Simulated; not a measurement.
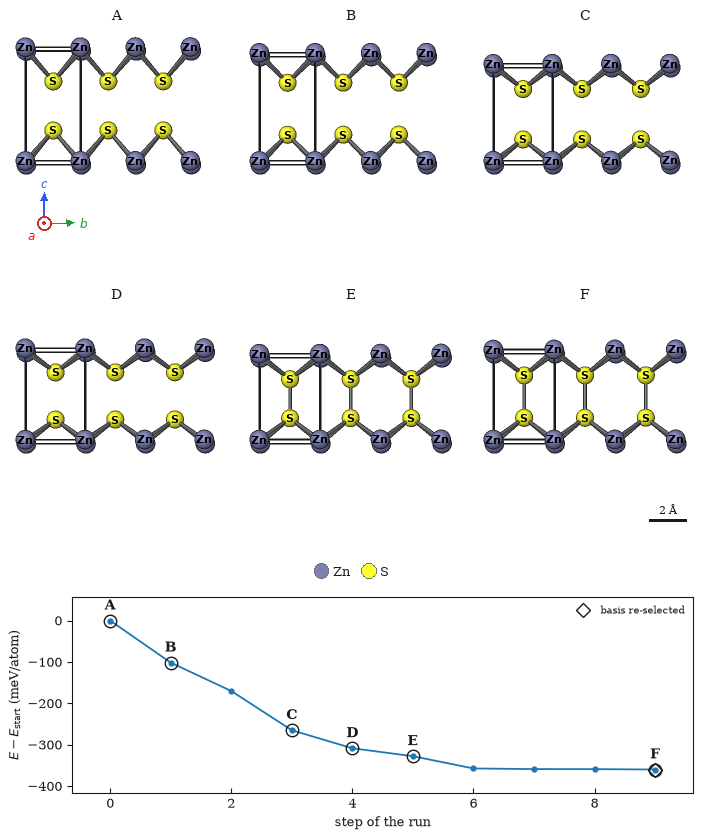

Frames of a relaxation of crystalline ZnS2 (a generated structure, set up in P4/mmm) (coarse preliminary run), marked on the history of the run. Style: ball-and-stick. Shown: the cell of the calculation, repeated 1 × 3 × 1 with one cell outlined, from a free direction.

All numbers below come from DFT PBE, scalar-relativistic, plane waves, PAW. Settings: plane-wave cutoff 420 eV; k-point mesh 6 × 6 × 4; occupations gaussian; smearing width 0.1 eV; no spin polarisation; cell and atoms relaxed; force threshold 0.04 eV/Å; at most 70 steps.

Q: Describe the path.

A: The largest moves relative to the cell, 0.098 Å, are those of S atoms. Zn stays in place. The drawn cell changes as follows: a = b 3.008 → 3.325 Å (+10.6 %), c 6.236 → 4.933 Å (−20.9 %); the volume changes by −3.3 %. Near-neighbour distances that change, for instance: S–S 3.546 → 2.609 Å, S–S 2.690 → 2.324 Å, S–Zn 2.769 → 2.689 Å. Bond angles that change, for instance: Zn–S–Zn 100.4° → 122.0°, Zn–S–Zn 65.8° → 76.4°. The space group stays P4/mmm (No. 123). After 8 accepted moves (9 points after the start) the energy has fallen by 360 meV per atom. The largest force component goes from 1.1 to 0.014 eV/Å. The pressure goes from −3.62 to 0.10 GPa. The SCF was repeated once at an unchanged geometry on a basis and grid sized afresh for the cell, which shifted the energy by 0.9 meV per atom at most. From step 0 to 1: S atoms move most (0.15 Å), volume −2.8 %, energy −102 meV per atom. From step 1 to 3: S atoms move most (0.10 Å), volume +0.1 %, energy −163 meV per atom. From step 3 to 4: volume −3.0 %, energy −43.6 meV per atom. From step 4 to 5: S atoms move most (0.15 Å), volume −3.0 %, energy −19.2 meV per atom. From step 5 to 9: S atoms move most (0.04 Å), volume +5.6 %, energy −32.1 meV per atom.

Time and hardware: the PBE cell relaxation behind this (3 atoms in its input) took 24 s on one thread of Arm Neoverse V1, with a peak memory of 0.33 GiB. Launch command: `dft run input.yaml --threads 1 --pin off --max-ram 2560MiB --backend cpu --events-out ev --progress --plain --runs-dir out`. The host was shared, so the time is rough. The program was a development build.
